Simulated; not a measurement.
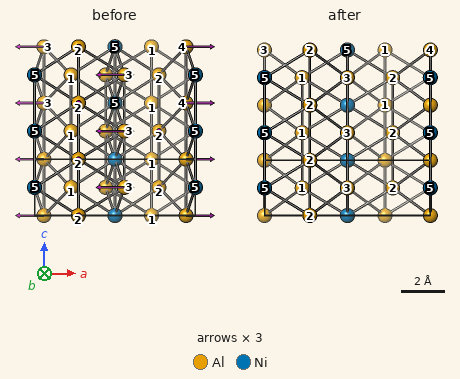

The structure of solid Al4Ni (a generated structure, set up in I4/m) before (left) and after (right) a relaxation, at one scale. The purple arrows give the displacements (the part carried along by the change of the cell is left out), 3 times their true length.

The picture is a ball-and-stick view of the conventional cell (2 times the calculation's cell), repeated 1 × 1 × 3 with one cell outlined, seen along the b axis. Lengths and directions refer to the drawn axes.

Level of theory: DFT PBE, scalar-relativistic, plane waves, PAW. Set-up: plane-wave cutoff 420 eV; k-point mesh 14 × 14 × 14; occupations gaussian; smearing width 0.1 eV; no spin polarisation; cell and atoms relaxed; force threshold 0.01 eV/Å; at most 80 steps.

Describe what moved and what it gained.

Answer. The largest moves relative to the cell, 0.46 Å, are those of Al1, Al2, Al3 and Al4. Al3 goes along −a. Ni stays in place. The volume changes by +4.1 %, with a = b 7.592 → 7.823 Å (+3.0 %), c 2.655 → 2.604 Å (−1.9 %). Among the contacts that change: Al1–Al1 2.655 → 2.604 Å, Ni5–Ni5 2.655 → 2.604 Å, Al1–Al3 2.845 → 2.826 Å. The space group (tolerance 0.01 Å) goes from I4/m (No. 87) to I4/mmm (No. 139). Over 8 accepted moves (10 points after the start) the energy falls by 32.3 meV per cell of the calculation. The largest force component goes from 0.021 to 0.0039 eV/Å. The pressure goes from 0.29 to 0.03 GPa. The line search rejected the trial step at point 7 of the run, counted from 0. At 1 point the geometry stayed and the basis and grid were re-selected for the new cell (energy shift of 2.0 meV per cell of the calculation at most each time).

Run time: the PBE cell relaxation behind this (5 atoms in its input) took 4.7 min (wall time) on one thread of Arm Neoverse V2, with a peak memory of 0.72 GiB. The command was `dft run input.yaml --threads 1 --pin off --max-ram 2560MiB --backend cpu --events-out ev --progress --plain --runs-dir out`. The host was shared, and the program was a development build.
